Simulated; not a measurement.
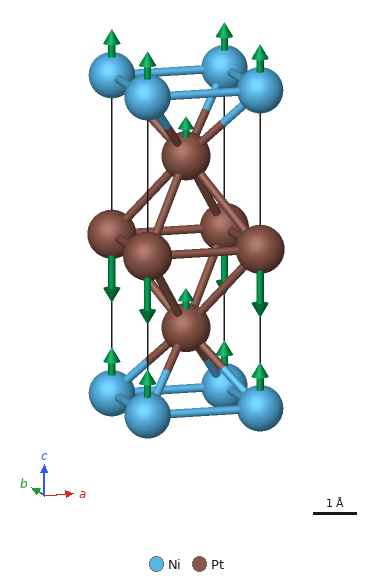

One vibrational mode of solid NiPt₃ (a generated structure) at the zone centre. Displacements are drawn as green arrows; their common scale and sign are arbitrary. Style: ball-and-stick. Shown: the cell of the calculation, slightly off an axis.

Level of theory: DFT PBE, scalar-relativistic, plane waves, PAW. Settings: plane-wave cutoff 420 eV; k-point mesh 16 × 16 × 6; occupations gaussian; smearing width 0.2 eV; collinear spin.

The frequencies depend somewhat on the k-mesh and the smearing.

What mode is this, and where does it lie in the spectrum?

Answer. This is the A₂u mode at 18.8 meV, optical level 4 of 6, counted from below, infrared-active by symmetry. The Pt (1b) sublattice moves against the Ni and Pt (2h) sublattices, along c; the kinetic energy is shared as Pt 93 %, Ni 7 %. The crystal is a metal, so free carriers screen the infrared response.

Cost: the PBE phonon run behind this took 18 min (wall time) on one thread of AMD EPYC 9R45 (Zen 5), with a peak memory of 2 GiB. The host was shared, so the time is rough. The program was a development build.
